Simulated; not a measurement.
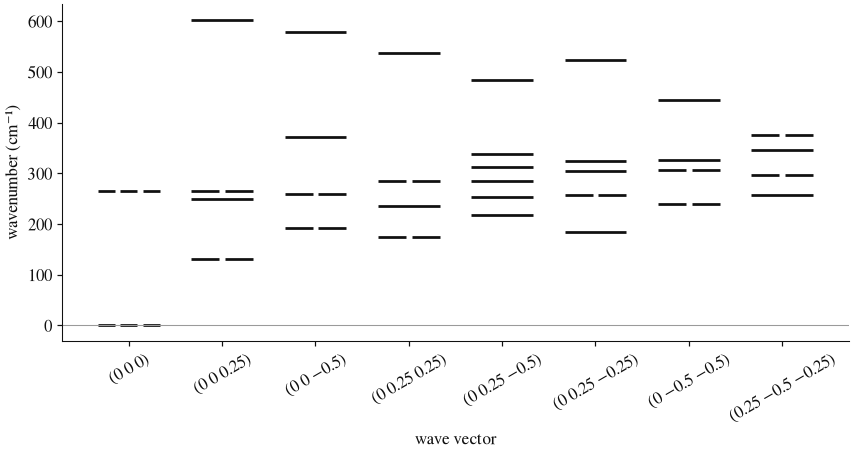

The picture above shows the phonon frequencies at several wave vectors (in fractions of the reciprocal vectors of the given cell). Imaginary frequencies are drawn as negative.

Method: harmonic phonon frequencies at the irreducible points of a q mesh with atoms at rest in the given cell, q in fractions of the reciprocal cell vectors, no long-range term at q = 0, imaginary frequencies are negative, the first points where there are many; plane waves with PAW datasets. Level: PBE, no spin polarisation.

### For which of these solids was it computed?
A. LiF, Fm-3m (No. 225), 8.4 Å³/atom
B. Li, I4/mmm (No. 139), 20.3 Å³/atom
C. Mg₄Cd, Cmmm (No. 65), 24.7 Å³/atom

A, LiF: modes from 0.0 to 603.2 cm⁻¹. The others give: Li, modes from 0.0 to 343.9 cm⁻¹; Mg₄Cd, modes from 0.0 to 248.4 cm⁻¹.

For Li, limits of the calculation: metal sensitive to the k mesh.

For Mg₄Cd, limits of the calculation: metal sensitive to the k mesh.

Time and hardware: 3 timed runs behind this (PBE phonon) took 2 to 25 min of wall time each, on one thread of various AMD EPYC and Arm Neoverse processors. The hosts were shared, so the times are rough. The program was a development build.
